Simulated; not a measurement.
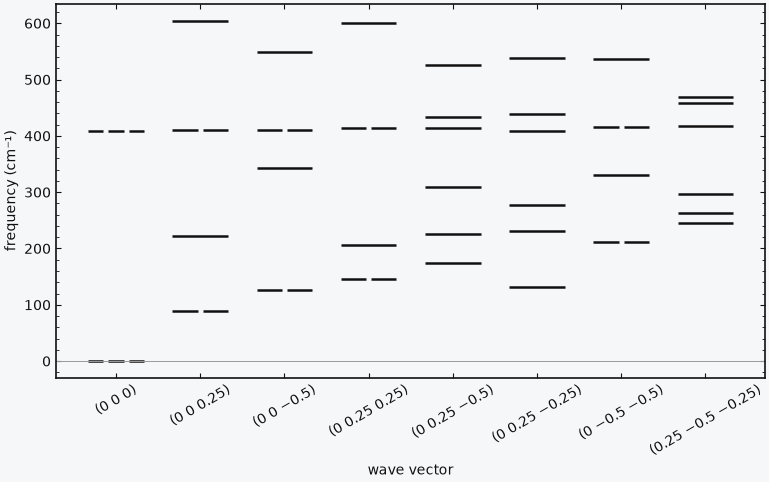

The plot gives the computed phonon frequencies at several wave vectors (in fractions of the reciprocal vectors of the given cell). Imaginary frequencies are drawn as negative.

Calculation: harmonic phonon frequencies at the irreducible points of a q mesh with atoms at rest in the given cell, q in fractions of the reciprocal cell vectors, no long-range term at q = 0, imaginary frequencies are negative, the first points where there are many; plane waves with PAW datasets. Level: PBE, no spin polarisation.

For which of these solids was it computed?
A. LiF, F-43m (No. 216), 10.4 Å³/atom
B. NaH, P6_3/mmc (No. 194), 16.7 Å³/atom
C. MgSe, Fm-3m (No. 225), 20.9 Å³/atom

Answer. A, LiF: modes from 0.0 to 604.8 cm⁻¹. The others give: MgSe, modes from 0.0 to 320.2 cm⁻¹; NaH, modes from 0.0 to 886.1 cm⁻¹.

For MgSe, limits of the calculation: response not fully shown to be converged on the k mesh.

For NaH, limits of the calculation: structure snapped to symmetry; symmetry narrowed by fft grid.

Cost: 3 timed runs behind this (PBE phonon) took 3.5 to 14 min of wall time each, on one thread of various Arm Neoverse and Intel Xeon processors. The hosts were shared, so the times are rough. The program was a development build.
